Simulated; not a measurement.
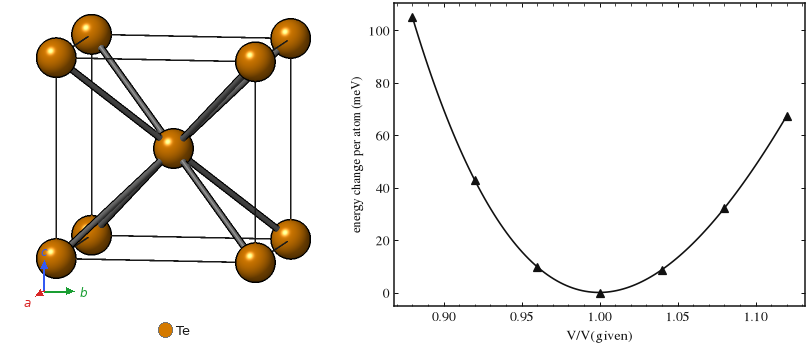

The plot gives the computed energy change per atom against V/V(given) for Te, space group Im-3m (No. 229). The conventional cell is drawn beside the plot.

Starting cell:
```cif
data_structure
_symmetry_space_group_name_H-M 'P 1'
_symmetry_Int_Tables_number 1
_cell_length_a 3.2578
_cell_length_b 3.2578
_cell_length_c 3.2578
_cell_angle_alpha 109.471
_cell_angle_beta 109.471
_cell_angle_gamma 109.471
_cell_volume 26.62
loop_
_atom_site_label
_atom_site_type_symbol
_atom_site_fract_x
_atom_site_fract_y
_atom_site_fract_z
_atom_site_occupancy
Te1 Te 0.00000 0.00000 0.00000 1
```

How it was computed, with an electronic-structure code: plane-wave DFT, scalar-relativistic PAW made under PBE with cores redone for the functional, no dispersion; the given relaxed cell is scaled uniformly, energy at zero smearing counts from the unscaled cell, pressure at the given Fermi-Dirac smearing is positive in compression. Level: LDA, no spin polarisation.

```tsv
setting	value
wave cutoff	420 eV
smearing width	0.1 eV
k mesh	13×13×13
```

V(given) is 26.62 Å³/atom.

From this curve and the settings, what does the calculation give for the pressure at the same points?

The pressure falls from 11.93 GPa at V/V(given) 0.88 to −5.94 GPa at 1.12, and changes sign near 1.00.

| V/V(given) | pressure (GPa) |
| --- | --- |
| 0.88 | 11.93 |
| 0.92 | 7.04 |
| 0.96 | 3.14 |
| 1.00 | 0.03 |
| 1.04 | −2.44 |
| 1.08 | −4.40 |
| 1.12 | −5.94 |

Run times: 7 timed runs behind this needed 0.67 to 2 s of wall time each (median 0.71 s), on 2 threads of Intel Xeon Platinum 8488C (Sapphire Rapids). Launch command: `dft run input.yaml --threads 2 --pin off --max-ram 5120MiB --backend cpu --events-out ev --progress --plain --runs-dir out`. The hosts were shared with other jobs. The program was a development build.
